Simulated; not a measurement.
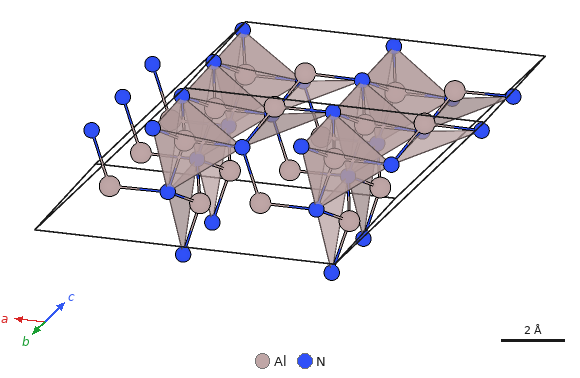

Starting structure of crystalline Al4N3 (a generated structure, set up in P1) (coarse preliminary run). Style: polyhedral. Shown: the larger cell on standard axes (2 times the calculation's cell), from a free direction.

Case: 2 of 8 N atoms taken out at random.

Method: DFT PBE, scalar-relativistic, plane waves, PAW.

Input
```yaml
crystal:
  lattice:
    - [3.130233703, 0.0, -5.0180132442]
    - [3.130233703, 0.0, 5.0180132442]
    - [-3.130233703, -5.4217238131, 0.0]
  atoms:
    - { symbol: Al, position: [0.3336218197, 0.3342695871, 0.1704506247] }
    - { symbol: Al, position: [0.8315569788, 0.8286563182, 0.1661087034] }
    - { symbol: Al, position: [0.3341697808, 0.3343859226, 0.6643260051] }
    - { symbol: Al, position: [0.8303474507, 0.8286748039, 0.6664107003] }
    - { symbol: Al, position: [0.9131458851, 0.4121028105, 0.3277214191] }
    - { symbol: Al, position: [0.4110864589, 0.915841053, 0.3299453188] }
    - { symbol: Al, position: [0.918344828, 0.418248103, 0.8347427832] }
    - { symbol: Al, position: [0.4152096213, 0.9134339361, 0.8304158564] }
    - { symbol: "N", position: [0.6391968889, 0.0223040614, 0.6671777538] }
    - { symbol: "N", position: [0.1370950357, 0.5138407427, 0.6633689119] }
    - { symbol: "N", position: [0.7184459956, 0.6036635566, 0.3323211201] }
    - { symbol: "N", position: [0.2240047396, 0.1023504187, 0.3303034548] }
    - { symbol: "N", position: [0.7269505584, 0.6078008068, 0.8312688833] }
    - { symbol: "N", position: [0.2215222611, 0.1087577772, 0.8364426492] }
  symmetry: { detect: false }
basis:
  ecutwfc: 420
kpoints:
  mp_grid: { grid: [3, 3, 3], shift: [0.0, 0.0, 0.0] }
hamiltonian:
  xc: pbe
scf:
  occupations: { method: gaussian, width: 0.1 }
  lower_state_search: "off"
output:
  forces: true
  stress: true
  eigenvalues: true
relax:
  adjacent_minimum: "off"
  f_tol: 0.04
  max_steps: 50
  cell: { stress_tol: 0.3 }
```

Run as
```bash
dft run input.yaml --threads 4 --pin off --max-ram 9216MiB --backend cpu --events-out ev --progress --plain --runs-dir out
```

> Predict the outcome.

Over 3 accepted moves (5 points after the start) the energy falls by 0.345 eV per cell of the calculation. The largest force component goes from 1.2 to 0.019 eV/Å. The pressure goes from −0.56 to −0.14 GPa. The line search rejected the trial step at point 2 of the run, counted from 0. At 1 point the geometry stayed and the basis and grid were re-selected for the new cell (energy shift of 9.4 meV per cell of the calculation at most each time). The atom that moves furthest relative to the cell is Al6 (0.13 Å along −c). By element the largest moves are Al 0.13 Å, N 0.06 Å. Cell: a 10.036 → 9.775 Å (−2.6 %), b 6.260 → 6.276 Å (+0.2 %), c 7.388 → 7.251 Å (−1.8 %), β 132.8° → 132.0°. Volume −3.0 %. Some distances before and after: Al6–N12 1.875 → 1.932 Å, Al1–N11 1.866 → 1.920 Å, Al8–N9 1.878 → 1.928 Å, Al7–N10 1.886 → 1.927 Å. Bond angles that change, for instance: N10–Al5–N11 107.9° → 101.9°, Al3–N10–Al7 110.4° → 104.5°, Al5–N10–Al8 109.2° → 114.9°. The space group, which depends on the tolerance, stays P1 (No. 1).

Step by step:

```tsv
step	E − E(0), meV/atom	largest force component, eV/Å	pressure, GPa	volume, Å³/atom	note
0	0.00	1.1795	-0.56	12.166	
1	-21.08	0.4115	1.42	11.747	
2	-20.65	0.1491	-0.57	11.806	rejected
3	-24.86	0.1158	-0.21	11.835	
4	-25.32	0.0198	-0.04	11.804	
5	-24.64	0.0194	-0.14	11.804	same geometry, new basis
```

Final geometry:

```
Al N
1.0
     3.13779   -0.01372   -4.88723
     3.13814    0.01817    4.88745
    -3.14181   -5.39009   -0.01734
Al N
8 6
Direct
  0.32396 0.34349 0.17165
  0.82382 0.84357 0.17160
  0.33564 0.33112 0.67054
  0.83570 0.83117 0.67052
  0.91003 0.39716 0.31093
  0.40964 0.89682 0.31091
  0.92273 0.41450 0.84033
  0.42291 0.91451 0.84047
  0.63476 0.01831 0.65656
  0.13474 0.51827 0.65658
  0.72412 0.60590 0.33385
  0.22400 0.10584 0.33385
  0.72626 0.61186 0.84158
  0.22637 0.11181 0.84164
```

After the run, drawn alike:

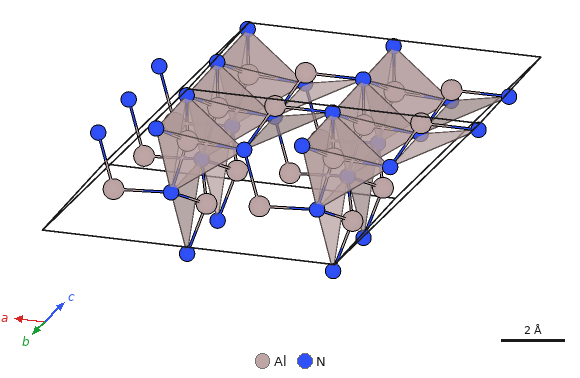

Time and hardware: the PBE cell relaxation behind this (14 atoms in its input) took 38 s (wall time) on 4 threads of Intel Xeon at 2.5 GHz (Skylake/Cascade Lake), with a peak memory of 0.53 GiB. The host was shared, and the program was a development build.
